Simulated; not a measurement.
Geometry relaxation, with input and output: Cu (part 2 of 2)

Continued. System: Cu (3 atoms in the cell). Method: DFT, PBE, PAW with the program's default frozen-core files, scalar-relativistic, no spin polarisation; cutoff 420 eV, 9×9×12 k-mesh, Fermi–Dirac smearing of 0.05 eV. The structure was built on a prototype by a generator; it need not be a known phase. Its volume is 1.03 times that of the source entry. It belongs to a series of runs on one base structure; here: omega relaxed under pressure, PAW files.

Geometry of the input (Å; fractional positions):
```
4.0970  0.0000  0.0000
-2.0485  3.5481  0.0000
0.0000  0.0000  2.5402
Cu 0.0000  0.0000  0.0000
Cu 0.3333  0.6667  0.5000
Cu 0.6667  0.3333  0.5000
```

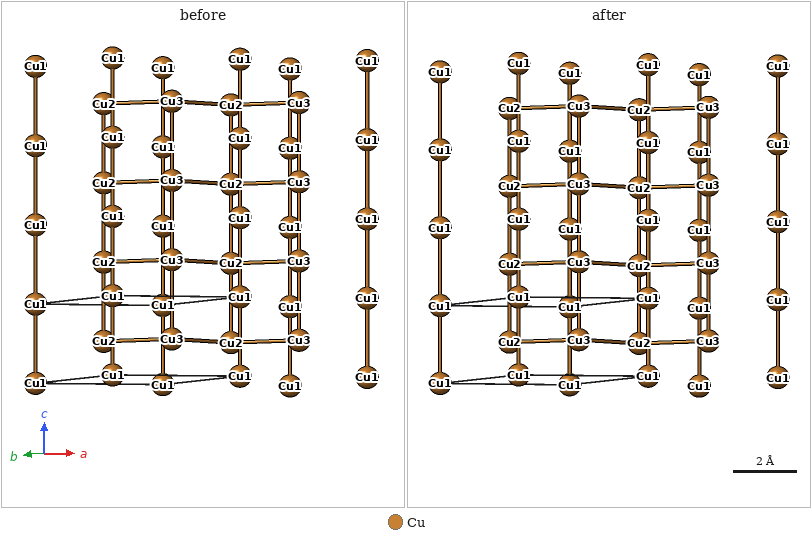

**Figure 1.** Before (left) and after (right) the relaxation, at one scale (ball-and-stick view of the cell of the calculation, repeated 2 × 1 × 4, seen at an oblique angle). After 4 geometry steps the energy has fallen by 8.3 meV per cell of the calculation. All forces vanish by symmetry, so only the cell relaxes. Pressure: −1.23 GPa at the start and −3.71 GPa at the end. No atom moves by more than 0.005 Å relative to the cell. The drawn cell changes as follows: a = b 4.097 → 4.171 Å (+1.8 %), c 2.540 → 2.497 Å (−1.7 %); the volume changes by +1.9 %. Among the contacts that change: Cu1–Cu1 2.540 → 2.497 Å, Cu2–Cu3 2.365 → 2.408 Å. The space group stays P6/mmm (No. 191). A last SCF at the same geometry on a re-selected plane-wave basis shifts the energy by −0.4 meV per cell of the calculation. (Atoms are counted from 1 in the order of the input.)

```
basis re-selected at this cell: Δ(F+E_penalty+E_count) = -3.715e-4 eV, ΔP = -0.009 GPa vs the last step (what re-selecting the basis moved, of the pressure what is left beyond the Pulay correction that the steps carried, after the strain that the cell walked since its last selection, with what the two solves' SCF thresholds leave and, on support functions, any second-order correction that the steps lacked; it is no measure of the basis error at this ecutwfc). This SCF's stress stands 2.15e-2 GPa from its target on what of the cell is left free (relax.cell.stress_tol is 3.00e-2 GPa) and its largest allowed force component is 2.00e-17 eV/Å (relax.f_tol is 5.00e-3 eV/Å): within both
SCF converged after 6 iterations
Free energy (F): -19875.280718 eV
Harris-Foulkes:  -19875.280718 eV  (|F-HF|=3.64e-12)
Internal energy: -19875.273746 eV  (E = F + TS)
E sigma→0 (E₀):  -19875.277232 eV
Entropy (-TS):   -0.006972 eV (-2.324 meV/atom)
Fermi energy:    15.529611 eV
--- Per-component energies (eV) ---
  E_band       = -1140.614889
  E_kinetic    = 898.223179
  E_local      = -12511.127660  (includes V_loc(G=0)·N_el)
  E_nonlocal   = 1172.373569
  E_hartree    = 5502.751555
  E_xc         = -267.260431
  E_vxc        = -344.789545  (∫ρ·V_xc dr)
  E_paw        = -4991.459853  (= ΣΔE_a)
  E_vpaw       = -1360.798192  (= ΣTr[D̂ρ^β])
  E_aug_tail   = 0.000890  (compensation charges beyond the density's cutoff)
  E_ewald      = -9678.774996
  E_smearing   = -0.006972  (= −TS)
  E_closure    = -0.000000  (closes the sum)
  Σ components = -19875.280718   (vs F -19875.280718, Δ=0.00e0)
--- Forces (eV/Å), atoms counted from 1 ---
  atom   1  Cu     0.00000000     0.00000000     0.00000000
  atom   2  Cu    -0.00000000    -0.00000000     0.00000000
  atom   3  Cu     0.00000000     0.00000000    -0.00000000
  max |Σ_I F_I| component: 9.25e-18 eV/Å
--- Stress (GPa, compression-positive) ---
       -3.721539       0.000000      -0.000000
        0.000000      -3.721539      -0.000000
       -0.000000      -0.000000      -3.685535
  P = ⅓ Tr σ = -3.7095 GPa (-37.095 kbar)
--- Band table (eV; the first three rows and the last of 84) ---
  k-point 0: bands = ["-96.9428", "-96.9268", "-96.8654", "-54.3518", "-54.3518", "-54.2831", "-54.2831", "-54.2691", "-54.2539", "-54.2233", "-54.2175", "-54.2175", "6.5620", "11.2581", "12.1102", "12.1102", "12.1243", "12.1672", "12.1672", "12.4678", "12.9029", "12.9029", "13.2700", "13.2700", "13.3197", "13.3197", "14.0340", "14.0340", "19.8970", "19.8970", "19.9168", "19.9168", "21.2525", "21.3964", "30.1530"]
  k-point 1: bands = ["-96.9424", "-96.9263", "-96.8650", "-54.3513", "-54.3513", "-54.2823", "-54.2823", "-54.2740", "-54.2587", "-54.2284", "-54.2175", "-54.2175", "6.7380", "11.3430", "12.0627", "12.0627", "12.1227", "12.1227", "12.2555", "12.5515", "12.8524", "12.8524", "13.3052", "13.3052", "13.3376", "13.3376", "14.0037", "14.0037", "20.0687", "20.0687", "20.1153", "20.1153", "21.3350", "21.4637", "28.2584"]
  k-point 2: bands = ["-96.9412", "-96.9252", "-96.8638", "-54.3500", "-54.3500", "-54.2873", "-54.2801", "-54.2801", "-54.2718", "-54.2421", "-54.2174", "-54.2174", "7.2564", "11.5668", "11.9236", "11.9236", "12.0049", "12.0049", "12.6242", "12.7897", "12.7897", "12.7982", "13.2516", "13.2516", "13.4621", "13.4621", "13.9410", "13.9410", "20.5653", "20.5653", "20.6887", "20.6887", "21.5919", "21.6725", "25.2348"]
  k-point 83: bands = ["-96.9284", "-96.9284", "-96.8593", "-54.3578", "-54.3350", "-54.3350", "-54.3077", "-54.3077", "-54.2927", "-54.2631", "-54.2164", "-54.2164", "10.9623", "11.6224", "11.6224", "11.8922", "11.9626", "11.9626", "12.6347", "12.6347", "13.0137", "13.0137", "13.2371", "14.0003", "14.0204", "14.1802", "14.1802", "16.1840", "17.8384", "17.8384", "19.4334", "19.4334", "20.5090", "28.1349", "29.0824"]
--- Relaxed structure (5 steps of the walk, 5 accepted, 1 SCFs on fresh bases) ---
  F+E_penalty+E_count = -19875.28071781 eV   max|allowed force component| = 2.005e-17 eV/Å   (the final SCF, on the basis selected at the relaxed cell)
  cell:  # Å, volume = 37.6206 Å³
    - [4.171211391956743, 2.9390308708703015e-11, 0.0]
    - [-2.0856056960038245, 3.612375029974893, 0.0]
    - [0.0, 0.0, 2.496721726011799]
  atoms:
    - { symbol: Cu, position: [-6.401558491128972e-35, 4.824911039424394e-35, 0.0] }
    - { symbol: Cu, position: [0.33333333333333326, 0.6666666666666665, 0.5] }
    - { symbol: Cu, position: [0.6666666666666666, 0.33333333333333326, 0.5] }
```

## File rho_z.tsv
```
# z_ang	rho[e/angstrom^3]
# format = dft-planar-average/11
# lattice	4.171211392	0.000000000	0.000000000
# lattice	-2.085605696	3.612375030	0.000000000
# lattice	0.000000000	0.000000000	2.496721726
# sites	3
# site	29	-0.000000000	0.000000000	0.000000000
# site	29	-0.000000000	2.408250020	1.248360863
# site	29	2.085605696	1.204125010	1.248360863
0.000000	1.874024e0
0.138707	1.623502e0
0.277414	1.108191e0
0.416120	7.020923e-1
0.554827	5.547169e-1
0.693534	6.782424e-1
0.832241	1.139527e0
0.970947	2.021015e0
1.109654	3.078635e0
1.248361	3.586459e0
1.387068	3.078635e0
1.525774	2.021015e0
1.664481	1.139527e0
1.803188	6.782424e-1
1.941895	5.547169e-1
2.080601	7.020923e-1
2.219308	1.108191e0
2.358015	1.623502e0
```

## File v_z.tsv
```
# z_ang	v_es[eV]	v_tot[eV]
# format = dft-planar-average/11
# xc	pbe
# density_cutoff_ev	1680
# datasets	Cu=:simpson_from_first_knot:soft
# lattice	4.171211392	0.000000000	0.000000000
# lattice	-2.085605696	3.612375030	0.000000000
# lattice	0.000000000	0.000000000	2.496721726
# sites	3
# site	29	-0.000000000	0.000000000	0.000000000
# site	29	-0.000000000	2.408250020	1.248360863
# site	29	2.085605696	1.204125010	1.248360863
0.000000	1.014716e1	-9.742371e-1
0.138707	1.019470e1	-8.397312e-1
0.277414	1.030440e1	-6.376614e-1
0.416120	1.013952e1	-9.029436e-1
0.554827	9.312271e0	-2.012938e0
0.693534	7.821540e0	-3.899003e0
0.832241	6.011401e0	-6.163026e0
0.970947	4.344834e0	-8.304514e0
1.109654	3.218177e0	-9.837106e0
1.248361	2.837519e0	-1.038427e1
1.387068	3.218177e0	-9.837106e0
1.525774	4.344834e0	-8.304514e0
1.664481	6.011401e0	-6.163026e0
1.803188	7.821540e0	-3.899003e0
1.941895	9.312271e0	-2.012938e0
2.080601	1.013952e1	-9.029436e-1
2.219308	1.030440e1	-6.376614e-1
2.358015	1.019470e1	-8.397312e-1
```

## Trajectory as extended XYZ (Å, eV, eV/Å), 6 frames, from step=1 to step=6
```
3
Lattice="4.0970 0.0000 0.0000 -2.0485 3.5481 0.0000 0.0000 0.0000 2.5402" Properties=species:S:1:pos:R:3:forces:R:3 step=1 energy=-19875.27203 pressure_GPa=-1.23
Cu    0.0000    0.0000    0.0000    0.0000   0.0000   0.0000
Cu    0.0000    2.3654    1.2701    0.0000   0.0000   0.0000
Cu    2.0485    1.1827    1.2701    0.0000   0.0000   0.0000
3
Lattice="4.1279 0.0000 0.0000 -2.0640 3.5749 0.0000 0.0000 0.0000 2.5237" Properties=species:S:1:pos:R:3:forces:R:3 step=2 energy=-19875.28064 pressure_GPa=-2.43
Cu    0.0000    0.0000    0.0000    0.0000   0.0000   0.0000
Cu    0.0000    2.3833    1.2619    0.0000   0.0000   0.0000
Cu    2.0640    1.1916    1.2619    0.0000   0.0000   0.0000
3
Lattice="4.1701 0.0000 0.0000 -2.0850 3.6114 0.0000 0.0000 0.0000 2.4916" Properties=species:S:1:pos:R:3:forces:R:3 step=3 energy=-19875.28252 pressure_GPa=-3.40
Cu    0.0000    0.0000    0.0000    0.0000   0.0000   0.0000
Cu    0.0000    2.4076    1.2458    0.0000   0.0000   0.0000
Cu    2.0850    1.2038    1.2458    0.0000   0.0000   0.0000
3
Lattice="4.1712 0.0000 0.0000 -2.0856 3.6124 0.0000 0.0000 0.0000 2.4973" Properties=species:S:1:pos:R:3:forces:R:3 step=4 energy=-19875.28013 pressure_GPa=-3.73
Cu    0.0000    0.0000    0.0000    0.0000   0.0000   0.0000
Cu    0.0000    2.4082    1.2487    0.0000   0.0000   0.0000
Cu    2.0856    1.2041    1.2487    0.0000   0.0000   0.0000
3
Lattice="4.1712 0.0000 0.0000 -2.0856 3.6124 0.0000 0.0000 0.0000 2.4967" Properties=species:S:1:pos:R:3:forces:R:3 step=5 energy=-19875.28035 pressure_GPa=-3.70
Cu    0.0000    0.0000    0.0000    0.0000   0.0000   0.0000
Cu    0.0000    2.4082    1.2484    0.0000   0.0000   0.0000
Cu    2.0856    1.2041    1.2484    0.0000   0.0000   0.0000
3
Lattice="4.1712 0.0000 0.0000 -2.0856 3.6124 0.0000 0.0000 0.0000 2.4967" Properties=species:S:1:pos:R:3:forces:R:3 step=6 energy=-19875.28072 pressure_GPa=-3.71
Cu    0.0000    0.0000    0.0000    0.0000   0.0000   0.0000
Cu    0.0000    2.4082    1.2484    0.0000   0.0000   0.0000
Cu    2.0856    1.2041    1.2484    0.0000   0.0000   0.0000
```

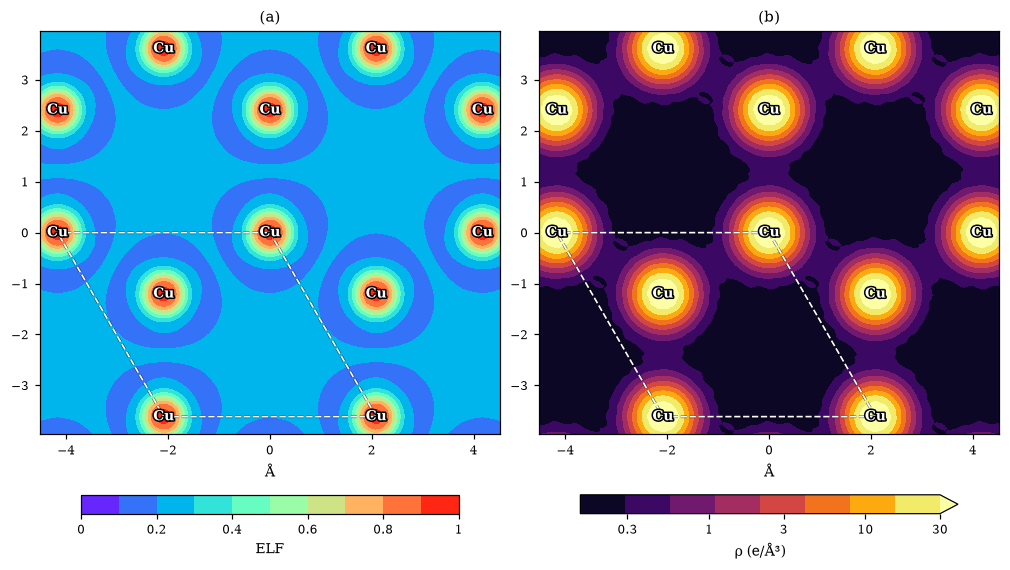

**Figure 2.** (a) electron localisation function; (b) valence pseudo-density on the (001) plane of the conventional cell. Atoms in the plane: Cu. Cu–Cu (2.41 Å): ρ at the midpoint is about 0.33 e/Å³; the ELF is about 0.20 at the midpoint; no shared electron pair. Away from the nuclei the density in this plane falls to 0.15 e/Å³ at its lowest. The strong features right at Cu lie inside the PAW spheres (semicore, d or f shells) and say nothing about bonding. The plotted fields are those of the smooth pseudo-waves, so they aren't physical inside the PAW spheres.

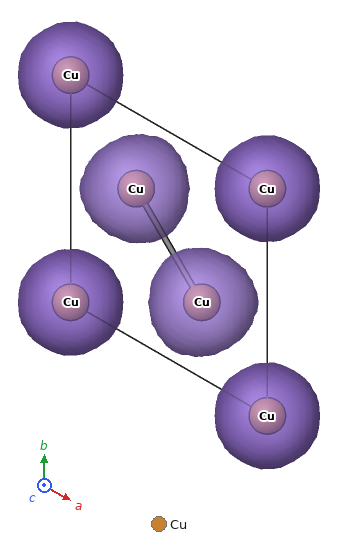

**Figure 3.** Isosurface of the valence charge density (pseudo) at 0.4 e/Å³ (purple), seen along the c axis. Sticks mark near contacts. The outline is the cell set on symmetry axes. At this value the density breaks into separate islands; it holds about 90 % of the electrons treated as valence (semicore included). It is pinched off along the Cu–Cu (2.41 Å) and Cu–Cu (2.50 Å) contacts. On the grid the lowest density along these lines, outside the cores, is 0.34 e/Å³ (Cu–Cu, 2.41 Å) and 0.28 e/Å³ (Cu–Cu, 2.50 Å).

A run of the calculation behind this (3 atoms in its input) took 12 s on 2 threads of Intel Xeon Platinum 8488C (Sapphire Rapids), with a peak memory of 0.45 GiB. Launch command: `dft run input.yaml --threads 2 --pin off --max-ram 5120MiB --backend cpu --events-out ev --progress --plain --runs-dir out`. The host was shared with other jobs. The program was a development build.
